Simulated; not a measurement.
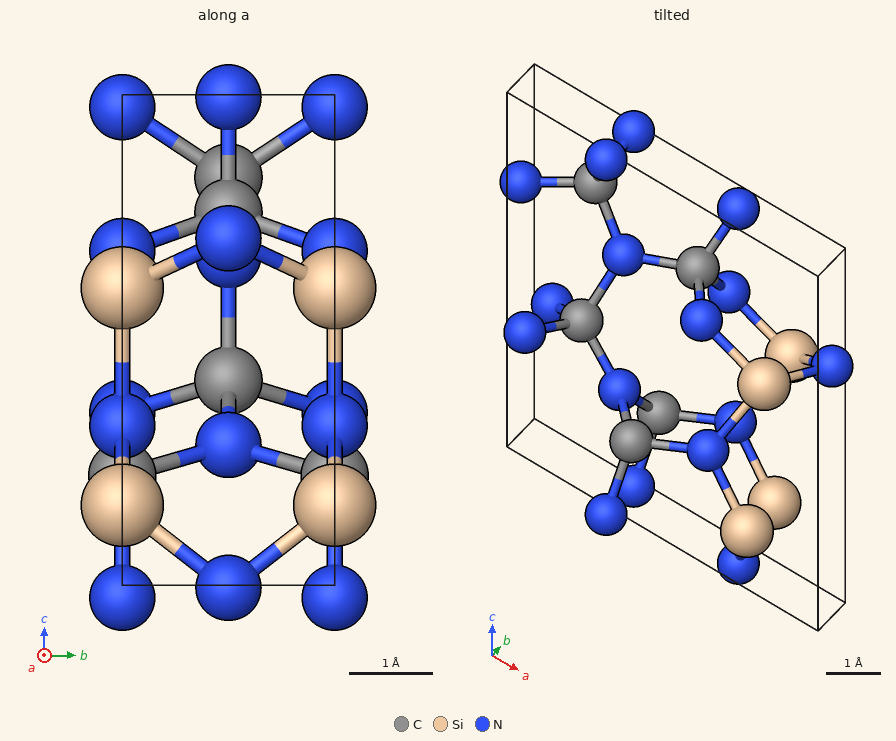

The image is a ball-and-stick drawing of a crystal, viewed along the a axis and slightly off an axis. The lines enclose the conventional unit cell; boundary atoms appear with their images.

SiC$_{2}$N$_{4}$, space group Pm (No. 6), a = 6.80 Å, b = 2.58 Å, c = 6.81 Å, α = 90.00°, β = 118.84°, γ = 90.00°.

Setup: DFT, HSE06, plane waves, PAW; a cutoff energy of 420 eV, k-points about 0.41 Å⁻¹ apart, no spin polarisation.

### How large a gap does the method give, if there is one?

An insulator at this level, with a gap of 4.01 eV, indirect; the smallest direct gap is 4.18 eV.

### Which way would the volume go on relaxing?

The computed pressure is -4.1 GPa (stretched: it would shrink).

The cell started as a structure type filled with these elements by a generator (whether the compound takes this form wasn't checked). Earlier steps of the study may have refined or changed the cell and positions. It went into a calculation with the program.

At this level of theory the cell isn't at rest (stretched, at -4 GPa), so its distances can differ from those at equilibrium, the more so the softer the solid.

Time and hardware: the HSE06 single point behind this (14 atoms in its input) took 93 s on one NVIDIA H100 GPU, with 2 threads of AMD EPYC 7R13 (Zen 3). The host was shared, and the program was a development build.
